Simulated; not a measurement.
Geometry relaxation of Te

- system: Te (P6/mmm, 1 atom in the cell)
- method: DFT, PBE, PAW with the program's default frozen-core files, scalar-relativistic, no spin polarisation

Its volume is 0.60 times that of the source entry. It belongs to a series of runs on one base structure; here: shape and atoms relaxed at 0.6 of the volume. Figures and captions count atoms from 1; the log counts them from 0 in places.

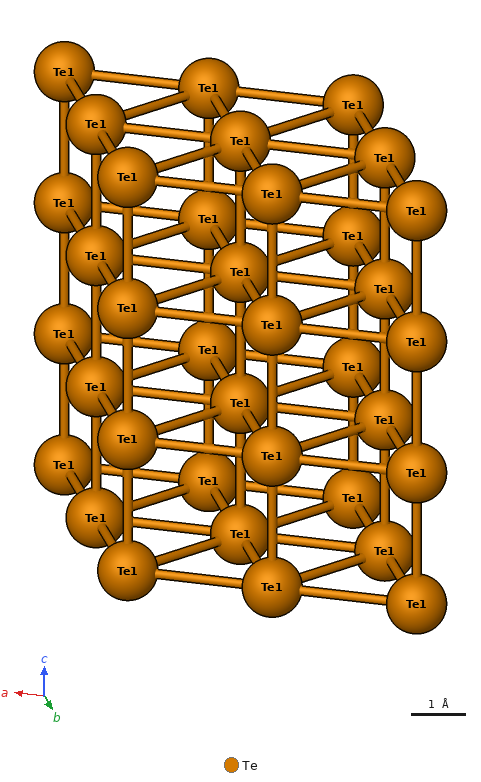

*The structure as given in the input (ball-and-stick view of the cell of the calculation, repeated 2 × 2 × 3, seen at an oblique angle; atoms are numbered from 1 in the order of the input).*

Near neighbours in the crystal (not all of them lie inside the picture): Te has 8 Te at 2.64 to 2.86 Å.

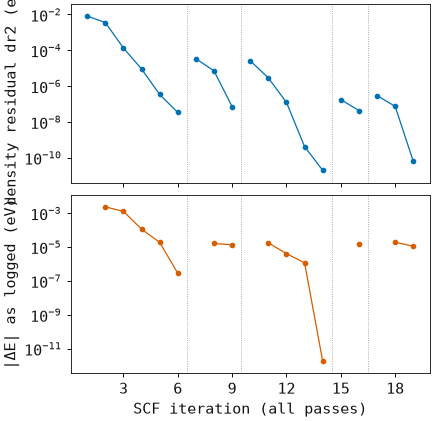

*Convergence of the self-consistent field: density residual dr2 and size of the energy change against the SCF iteration. The dotted lines part the SCF passes of the relaxation: geometry steps, rejected trials and re-solves on a re-selected basis.*

The 5 passes take 2 to 6 iterations each, 19 in all.

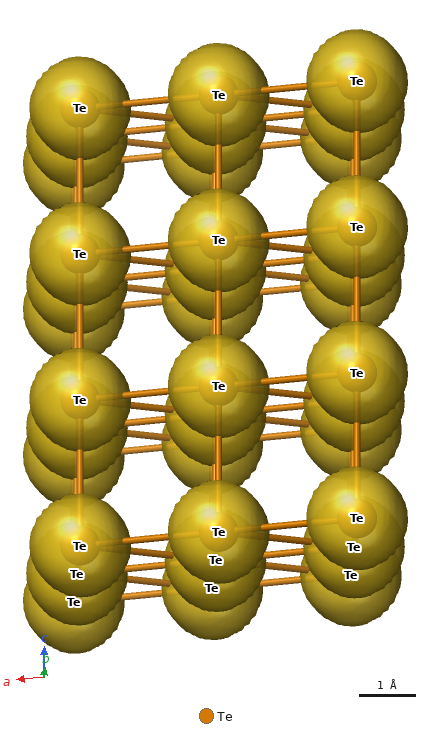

*Isosurface of the valence electron density at 0.8 e/Å³ (yellow), seen at an oblique angle. Sticks mark near contacts. The outline is the cell set on symmetry axes.*

At this value the density breaks into separate islands; it holds about 70 % of the electrons treated as valence. It is pinched off along the Te–Te (2.66 Å) and Te–Te (2.84 Å) contacts. On the grid the lowest density along these lines, outside the cores, is 0.51 e/Å³ (Te–Te, 2.66 Å) and 0.39 e/Å³ (Te–Te, 2.84 Å). The plotted fields are those of the smooth pseudo-waves, so they aren't physical inside the PAW spheres.

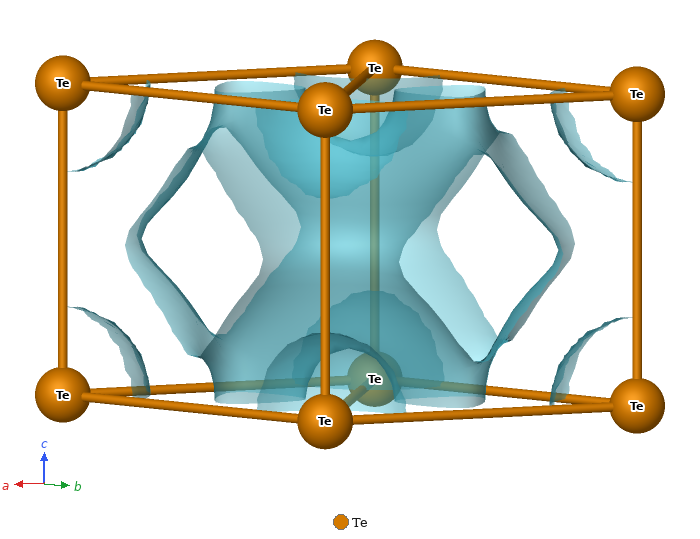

*Isosurface of the electron localisation function at 0.4 (cyan), seen at an oblique angle. Only the valence region is drawn (cores and ρ < 0.01 e/Å³ removed). Sticks mark near contacts. The outline is the cell set on symmetry axes.*

Along the contacts the grid gives the following. Te–Te (2.66 Å): the ELF is about 0.55 at the midpoint. Te–Te (2.84 Å): the ELF is about 0.45 at the midpoint.

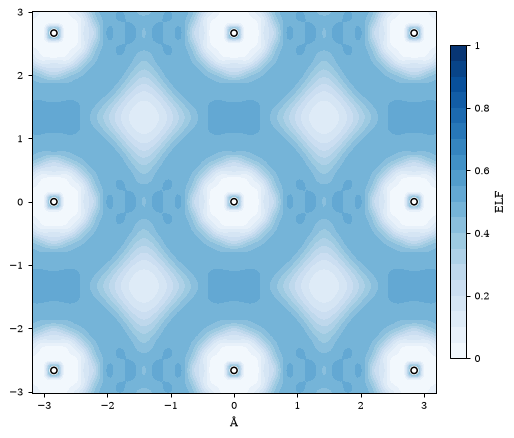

*ELF on the (100) plane of the conventional cell. Circles mark the nuclei in the plane (Te).*

The section cuts through Te sites. Te–Te (2.66 Å): the ELF is about 0.55 at the midpoint. Te–Te (2.84 Å): the ELF is about 0.45 at the midpoint.

The input and output of the run follow.

### Input file
```yaml
crystal:
  lattice:
    - [2.8574273073, 0.0, 0.0]
    - [-1.4287136536, 2.4746046376, 0.0]
    - [0.0, 0.0, 2.6407637318]
  atoms:
    - { symbol: Te, position: [0.0, 0.0, 0.0] }
kpoints:
  mp_grid: { grid: [15, 15, 13] }
scf:
  occupations: { method: fermi_dirac, width: 0.1 }
hamiltonian:
  xc: pbe
  pseudopotentials: { kind: paw }
output:
  forces: true
  stress: true
  write_density: true
  write_potential: true
  elf: true
  volumetric_format: npy
relax:
  f_tol: 0.005
  max_steps: 30
  cell: { stress_tol: 0.35, fix: [volume] }
```

Run as:
```bash
dft run input.yaml --threads 1 --pin off --max-ram 2048MiB --backend cpu --events-out ev --progress --plain --runs-dir out
```

### The program's output
```
Engine: dft, x86_64-unknown-linux-gnu
Pseudopotentials: kind: paw
Pseudopotential: Te, paw, valence charge 16, recommended cutoff 420 eV (normal), Te.paw
Functional definition: PBE
  parameter kappa = 0.804
  parameter beta = 0.06672455060314922
  exchange = pbe_x(kappa = kappa, mu = beta*pi^2/3)
  correlation = pbe_c(beta = beta)
Crystal: 1 atoms, lattice volume = 18.673 Å³
Basis set: ecut = 420 eV, 393 PW (Γ), exchange–correlation on 40×40×36 points (8 copies of the dense FFT grid, shifted against one another)
Bands: 12, of which v1, the nominal top of the filled ones, is band 8 counted from 1 (7 counted from 0)
Symmetry: 24 space group operations
Space group: P6/mmm (ITA 191), of the structure as read, at distance tolerance 2.7e-5 Å
k-points: 189 of 2925
Non-local potential: Te, projectors of the file, l = 0: 2, l = 1: 2, l = 2: 2, l = 3: 2
PAW form: soft (Blöchl's): semilocal exchange-correlation on the pseudo side does not see the compensation charge
PAW one-centre angular grid: Te, 590 points (default); XC on 64 Gauss nodes
Initial density: superposition of atomic densities (neutral atoms: chi_scale 0, normalization atom), corrected by the library's trained network
Initial wavefunctions: pseudopotential atomic-orbital guess
Functional: x = pbe(κ = 0.804, μ = 0.2195149727645171), c = pbe(β = 0.06672455060314922)
SCF iter   1: F=—  HF=-6977.730893 eV  |F-HF|=—  |Δ(HF+E_count)|=         —  Δρ=5.61e-3  dr2=8.21e-3  ethr=1.77e-3  ⟨swp⟩=5.0  Hψ=13632  notcnv=0
preconditioner: auto → none  [metal: Δε(μ)=0.032 eV  Ē_g=15.200 eV  σ=0.100 eV  W_gap=0.08  n_scr=8 (ndim 8)  ℏωp=21.0 eV  f_vac=0.000  D(μ)=0.56/eV (n_scr^D=0)  sad-step TF]
SCF iter   2: F=—  HF=-6977.728576 eV  |F-HF|=—  |Δ(HF+E_count)|=   2.32e-3  Δρ=3.66e-3  dr2=3.54e-3  ethr=5.13e-5  ⟨swp⟩=1.1  Hψ=3809  notcnv=0
SCF iter   3: F=—  HF=-6977.727316 eV  |F-HF|=—  |Δ(HF+E_count)|=   1.26e-3  Δρ=9.59e-4  dr2=1.33e-4  ethr=2.21e-5  ⟨swp⟩=2.1  Hψ=2857  notcnv=0
SCF iter   4: F=—  HF=-6977.727203 eV  |F-HF|=—  |Δ(HF+E_count)|=   1.13e-4  Δρ=2.92e-4  dr2=9.01e-6  ethr=8.30e-7  ⟨swp⟩=2.0  Hψ=3730  notcnv=0
SCF iter   5: F=—  HF=-6977.727184 eV  |F-HF|=—  |Δ(HF+E_count)|=   1.86e-5  Δρ=5.12e-5  dr2=3.36e-7  ethr=5.63e-8  ⟨swp⟩=2.0  Hψ=3746  notcnv=0
SCF iter   6: F=-6977.727184 eV  HF=-6977.727184 eV  |F-HF|=5.89e-8  |Δ(HF+E_count)|=   2.82e-7  Δρ=1.63e-5  dr2=3.31e-8  ethr=6.25e-10  ⟨swp⟩=7.7  Hψ=12094  notcnv=0
SCF 1 converged in 6 iterations: F = -6977.727184 eV  dr2 = 3.31e-8
  greatest PAW one-centre occupation: 0.999 electrons in one spin orbital (limit 2), on the Te atom at site 0 (counted from 0), in its partial waves of l = 2
relax step   1: F+E_penalty+E_count = -6977.72718394 eV  Δ(F+E_penalty+E_count) = +0.000e0 eV  max|allowed force component| = 0.000e0 eV/Å  Δτ_max = 0.0000 Å  P = +82.025 GPa  Ω = 18.673 Å³  fix = [volume]  reactions: volume +82.025 GPa  (6 SCF iters, dr2 threshold 1.00e-7 eV, accepted)
Basis set: ecut = 420 eV, 381 PW (Γ), exchange–correlation on 40×40×36 points (8 copies of the dense FFT grid, shifted against one another)
Initial density: handed on by an earlier stage of this run
Initial wavefunctions: those handed on with the density
iter 1 solved again at ethr=2.69e-7 eV; its pass at ethr=3.10e-3 eV (dr2=4.31e-5 eV) is discarded
SCF iter   1: F=—  HF=-6977.721495 eV  |F-HF|=—  |Δ(HF+E_count)|=         —  Δρ=7.06e-4  dr2=3.39e-5  ethr=2.69e-7  ⟨swp⟩=2.0  Hψ=19593  notcnv=0
preconditioner: auto → none  [metal: Δε(μ)=0.014 eV  Ē_g=15.163 eV  σ=0.100 eV  W_gap=0.04  n_scr=8 (ndim 8)  ℏωp=21.0 eV  f_vac=0.000  D(μ)=0.60/eV (n_scr^D=2)]
SCF iter   2: F=—  HF=-6977.721511 eV  |F-HF|=—  |Δ(HF+E_count)|=   1.60e-5  Δρ=3.42e-4  dr2=7.02e-6  ethr=2.12e-7  ⟨swp⟩=1.7  Hψ=2579  notcnv=0
SCF iter   3: F=-6977.721525 eV  HF=-6977.721524 eV  |F-HF|=1.55e-7  |Δ(HF+E_count)|=   1.34e-5  Δρ=3.46e-5  dr2=7.04e-8  ethr=6.25e-10  ⟨swp⟩=7.0  Hψ=13598  notcnv=0
SCF 2 converged in 3 iterations: F = -6977.721525 eV  dr2 = 7.04e-8
relax step   2: F+E_penalty+E_count = -6977.72152454 eV  Δ(F+E_penalty+E_count) = +5.659e-3 eV  max|allowed force component| = 0.000e0 eV/Å  Δτ_max = 0.0000 Å  P = +82.364 GPa  Ω = 18.673 Å³  energy of the carried Pulay correction = -6.073e-6 eV  fix = [volume]  (3 SCF iters, dr2 threshold 1.00e-7 eV, rejected (line search))
iter 1 solved again at ethr=1.70e-7 eV; its pass at ethr=3.10e-3 eV (dr2=2.73e-5 eV) is discarded
SCF iter   1: F=—  HF=-6977.731022 eV  |F-HF|=—  |Δ(HF+E_count)|=         —  Δρ=4.80e-4  dr2=2.58e-5  ethr=1.70e-7  ⟨swp⟩=2.7  Hψ=19314  notcnv=0
preconditioner: auto → none  [metal: Δε(μ)=0.045 eV  Ē_g=15.186 eV  σ=0.100 eV  W_gap=0.11  n_scr=8 (ndim 8)  ℏωp=21.0 eV  f_vac=0.000  D(μ)=0.58/eV (n_scr^D=2)]
SCF iter   2: F=—  HF=-6977.731004 eV  |F-HF|=—  |Δ(HF+E_count)|=   1.74e-5  Δρ=2.01e-4  dr2=2.82e-6  ethr=1.62e-7  ⟨swp⟩=2.1  Hψ=2687  notcnv=0
SCF iter   3: F=—  HF=-6977.731008 eV  |F-HF|=—  |Δ(HF+E_count)|=   4.04e-6  Δρ=4.31e-5  dr2=1.22e-7  ethr=1.76e-8  ⟨swp⟩=2.1  Hψ=2826  notcnv=0
SCF iter   4: F=—  HF=-6977.731007 eV  |F-HF|=—  |Δ(HF+E_count)|=   1.16e-6  Δρ=1.85e-6  dr2=4.08e-10  ethr=3.06e-12  ⟨swp⟩=5.3  Hψ=11935  notcnv=0
SCF iter   5: F=-6977.731007 eV  HF=-6977.731007 eV  |F-HF|=9.09e-13  |Δ(HF+E_count)|=  1.82e-12  Δρ=4.94e-7  dr2=1.93e-11  ethr=2.55e-12  ⟨swp⟩=3.9  Hψ=10392  notcnv=0
SCF 3 converged in 5 iterations: F = -6977.731007 eV  dr2 = 1.93e-11
relax step   3: F+E_penalty+E_count = -6977.73100733 eV  Δ(F+E_penalty+E_count) = -3.823e-3 eV  max|allowed force component| = 0.000e0 eV/Å  Δτ_max = 0.0000 Å  P = +81.964 GPa  Ω = 18.673 Å³  energy of the carried Pulay correction = -2.678e-6 eV  fix = [volume]  reactions: volume +81.964 GPa  (5 SCF iters, accepted)
iter 1 solved again at ethr=4.75e-9 eV; its pass at ethr=3.10e-3 eV (dr2=7.60e-7 eV) is discarded
SCF iter   1: F=—  HF=-6977.731197 eV  |F-HF|=—  |Δ(HF+E_count)|=         —  Δρ=5.37e-5  dr2=1.76e-7  ethr=4.75e-9  ⟨swp⟩=3.0  Hψ=18478  notcnv=0
preconditioner: auto → none  [metal: Δε(μ)=0.047 eV  Ē_g=15.184 eV  σ=0.100 eV  W_gap=0.12  n_scr=8 (ndim 8)  ℏωp=21.0 eV  f_vac=0.000  D(μ)=0.57/eV (n_scr^D=0)]
SCF iter   2: F=-6977.731182 eV  HF=-6977.731182 eV  |F-HF|=9.46e-8  |Δ(HF+E_count)|=   1.48e-5  Δρ=2.67e-5  dr2=4.22e-8  ethr=6.25e-10  ⟨swp⟩=5.6  Hψ=11967  notcnv=0
SCF 4 converged in 2 iterations: F = -6977.731182 eV  dr2 = 4.22e-8
relax step   4: F+E_penalty+E_count = -6977.73118184 eV  Δ(F+E_penalty+E_count) = -1.745e-4 eV  max|allowed force component| = 0.000e0 eV/Å  Δτ_max = 0.0000 Å  P = +81.944 GPa  Ω = 18.673 Å³  energy of the carried Pulay correction = -2.188e-6 eV  fix = [volume]  reactions: volume +81.944 GPa  (2 SCF iters, dr2 threshold 1.00e-7 eV, accepted)
Initial wavefunctions: pseudopotential atomic-orbital guess (no wavefunctions were taken with the density)
iter 1 solved again at ethr=8.68e-8 eV; its pass at ethr=3.10e-3 eV (dr2=1.39e-5 eV) is discarded
SCF iter   1: F=—  HF=-6977.731153 eV  |F-HF|=—  |Δ(HF+E_count)|=         —  Δρ=2.55e-4  dr2=2.90e-7  ethr=8.68e-8  ⟨swp⟩=2.9  Hψ=19192  notcnv=0
SCF iter   2: F=—  HF=-6977.731172 eV  |F-HF|=—  |Δ(HF+E_count)|=   1.92e-5  Δρ=1.28e-4  dr2=7.31e-8  ethr=1.81e-9  ⟨swp⟩=1.0  Hψ=2275  notcnv=0
SCF iter   3: F=-6977.731183 eV  HF=-6977.731183 eV  |F-HF|=8.19e-12  |Δ(HF+E_count)|=   1.10e-5  Δρ=6.60e-7  dr2=6.15e-11  ethr=3.06e-12  ⟨swp⟩=5.9  Hψ=11433  notcnv=0
SCF 5 converged in 3 iterations: F = -6977.731183 eV  dr2 = 6.15e-11
relax step   5: F+E_penalty+E_count = -6977.73118306 eV  Δ(F+E_penalty+E_count) = -1.216e-6 eV  max|allowed force component| = 0.000e0 eV/Å  Δτ_max = 0.0000 Å  P = +81.944 GPa  Ω = 18.673 Å³  fix = [volume]  reactions: volume +81.944 GPa  stress off target by 2.22e-2 GPa on what of the cell is left free  SCF on the basis re-selected at this cell (its energy is not comparable with the rows above)  (3 SCF iters)
basis re-selected at this cell: Δ(F+E_penalty+E_count) = -1.216e-6 eV, ΔP = +0.000 GPa vs the last step (what re-selecting the basis moved, of the pressure what is left beyond the Pulay correction that the steps carried, after the strain that the cell walked since its last selection, with what the two solves' SCF thresholds leave and, on support functions, any second-order correction that the steps lacked; it is no measure of the basis error at this ecutwfc). This SCF's stress stands 2.22e-2 GPa from its target on what of the cell is left free (relax.cell.stress_tol is 3.50e-1 GPa) and its largest allowed force component is 0.00e0 eV/Å (relax.f_tol is 5.00e-3 eV/Å): within both
SCF converged after 3 iterations
Free energy (F): -6977.731183 eV
Harris-Foulkes:  -6977.731183 eV  (|F-HF|=8.19e-12)
Internal energy: -6977.712553 eV  (E = F + TS)
E sigma→0 (E₀):  -6977.721868 eV
Entropy (-TS):   -0.018630 eV (-18.630 meV/atom)
Fermi energy:    20.543141 eV
--- Per-component energies (eV) ---
  E_band       = -102.618309
  E_kinetic    = 191.526527
  E_local      = -666.875220  (includes V_loc(G=0)·N_el)
  E_nonlocal   = -309.652606
  E_hartree    = 586.036231
  E_xc         = -129.241242
  E_vxc        = -110.759656  (∫ρ·V_xc dr)
  E_paw        = -4662.095129  (= ΣΔE_a)
  E_vpaw       = -378.929646  (= ΣTr[D̂ρ^β])
  E_aug_tail   = -0.000171  (compensation charges beyond the density's cutoff)
  E_ewald      = -1987.410942
  E_smearing   = -0.018630  (= −TS)
  E_closure    = 0.000000  (closes the sum)
  Σ components = -6977.731183   (vs F -6977.731183, Δ=0.00e0)
--- Forces (eV/Å), atoms counted from 1 ---
  atom   1  Te     0.00000000    -0.00000000     0.00000000
  max |Σ_I F_I| component: 4.93e-32 eV/Å
--- Stress (GPa, compression-positive) ---
       81.933217       0.000000       0.000000
        0.000000      81.933217       0.000000
        0.000000       0.000000      81.966528
  P = ⅓ Tr σ = 81.9443 GPa (819.443 kbar)
--- Band table (eV; the first three rows and the last of 189) ---
  k-point 0: bands = ["-18.2305", "-17.9344", "-17.9344", "-17.7916", "-17.7916", "1.5659", "22.6849", "24.6165", "24.6165", "26.7741", "29.6023", "30.8728"]
  k-point 1: bands = ["-18.2085", "-17.9336", "-17.9336", "-17.7982", "-17.7982", "1.6921", "21.0636", "24.7651", "24.7651", "28.2619", "29.6983", "30.9588"]
  k-point 2: bands = ["-18.1475", "-17.9314", "-17.9314", "-17.8168", "-17.8168", "2.0698", "18.4144", "25.2008", "25.2008", "29.9795", "30.0431", "31.2170"]
  k-point 188: bands = ["-17.9825", "-17.9825", "-17.8176", "-17.8176", "-17.7017", "12.4193", "14.7388", "15.3645", "15.3645", "21.9170", "21.9170", "38.8823"]
--- Relaxed structure (4 steps of the walk, 3 accepted, 1 SCFs on fresh bases) ---
  F+E_penalty+E_count = -6977.73118306 eV   max|allowed force component| = 0.000e0 eV/Å   (the final SCF, on the basis selected at the relaxed cell)
  cell:  # Å, volume = 18.6728 Å³
    - [2.84479569987202, -2.8739927009514557e-11, 2.212623632508854e-33]
    - [-1.4223978499111205, 2.4636653446802703, -8.66788281888957e-34]
    - [2.044852103820845e-33, 2.5560651297760563e-34, 2.6642671051486486]
  atoms:
    - { symbol: Te, position: [0.0, 0.0, 0.0] }
```

### File rho_z.tsv
```
# z_ang	rho[e/angstrom^3]
# format = dft-planar-average/11
# lattice	2.844795700	-0.000000000	0.000000000
# lattice	-1.422397850	2.463665345	-0.000000000
# lattice	0.000000000	0.000000000	2.664267105
# sites	1
# site	52	0.000000000	0.000000000	0.000000000
0.000000	2.162187e0
0.148015	1.995457e0
0.296030	1.571151e0
0.444045	1.069473e0
0.592059	6.649408e-1
0.740074	4.304776e-1
0.888089	3.188909e-1
1.036104	2.564184e-1
1.184119	2.197901e-1
1.332134	2.080808e-1
1.480148	2.197901e-1
1.628163	2.564184e-1
1.776178	3.188909e-1
1.924193	4.304776e-1
2.072208	6.649408e-1
2.220223	1.069473e0
2.368237	1.571151e0
2.516252	1.995457e0
```

### File v_z.tsv
```
# z_ang	v_es[eV]	v_tot[eV]
# format = dft-planar-average/11
# xc	pbe
# density_cutoff_ev	1680
# datasets	Te=:simpson_from_first_knot:soft
# lattice	2.844795700	-0.000000000	0.000000000
# lattice	-1.422397850	2.463665345	-0.000000000
# lattice	0.000000000	0.000000000	2.664267105
# sites	1
# site	52	0.000000000	0.000000000	0.000000000
0.000000	1.740466e1	2.415305e0
0.148015	1.649702e1	1.650484e0
0.296030	1.433273e1	-5.915154e-2
0.444045	1.217779e1	-1.440804e0
0.592059	1.122503e1	-1.385463e0
0.740074	1.205082e1	4.805499e-1
0.888089	1.435773e1	3.699995e0
1.036104	1.690315e1	6.972709e0
1.184119	1.841817e1	8.882274e0
1.332134	1.883363e1	9.383940e0
1.480148	1.841817e1	8.882274e0
1.628163	1.690315e1	6.972709e0
1.776178	1.435773e1	3.699995e0
1.924193	1.205082e1	4.805499e-1
2.072208	1.122503e1	-1.385463e0
2.220223	1.217779e1	-1.440804e0
2.368237	1.433273e1	-5.915154e-2
2.516252	1.649702e1	1.650484e0
```

### Trajectory as extended XYZ (Å, eV, eV/Å), 5 frames, from step=1 to step=5
```
1
Lattice="2.8574 0.0000 0.0000 -1.4287 2.4746 0.0000 0.0000 0.0000 2.6408" Properties=species:S:1:pos:R:3:forces:R:3 step=1 energy=-6977.72718 pressure_GPa=82.03
Te    0.0000    0.0000    0.0000    0.0000   0.0000   0.0000
1
Lattice="2.8228 0.0000 0.0000 -1.4114 2.4446 0.0000 0.0000 0.0000 2.7060" Properties=species:S:1:pos:R:3:forces:R:3 step=2 energy=-6977.72152 pressure_GPa=82.36 accepted=F
Te    0.0000    0.0000    0.0000    0.0000   0.0000   0.0000
1
Lattice="2.8420 0.0000 0.0000 -1.4210 2.4612 0.0000 0.0000 0.0000 2.6695" Properties=species:S:1:pos:R:3:forces:R:3 step=3 energy=-6977.73101 pressure_GPa=81.96
Te    0.0000    0.0000    0.0000    0.0000   0.0000   0.0000
1
Lattice="2.8448 0.0000 0.0000 -1.4224 2.4637 0.0000 0.0000 0.0000 2.6643" Properties=species:S:1:pos:R:3:forces:R:3 step=4 energy=-6977.73118 pressure_GPa=81.94
Te    0.0000    0.0000    0.0000    0.0000   0.0000   0.0000
1
Lattice="2.8448 0.0000 0.0000 -1.4224 2.4637 0.0000 0.0000 0.0000 2.6643" Properties=species:S:1:pos:R:3:forces:R:3 step=5 energy=-6977.73118 pressure_GPa=81.94
Te    0.0000    0.0000    0.0000    0.0000   0.0000   0.0000
```

### Summary

| quantity | value |
| --- | --- |
| outcome | converged |
| space group (tolerance 0.01 Å) | P6/mmm (191) |
| electrons treated | 16 |
| free energy | −6977.7312 eV |
| Fermi energy | 20.543 eV |
| pressure | 81.94 GPa |
| final volume | 18.67 Å³ |
| largest force (length of the vector) at the end | under 0.001 eV/Å |
| final cell | a = 2.845 Å, b = 2.845 Å, c = 2.664 Å, α = 90.00°, β = 90.00°, γ = 120.00° |
| hardware | 1 thread of Intel Xeon (Sapphire Rapids), 64 GiB of memory available, shared host |
| wall time | 11 s |
| peak memory | 0.38 GiB |

### Notes

The cell is under a pressure of 82 GPa at this level, so it is not at its volume of zero pressure.
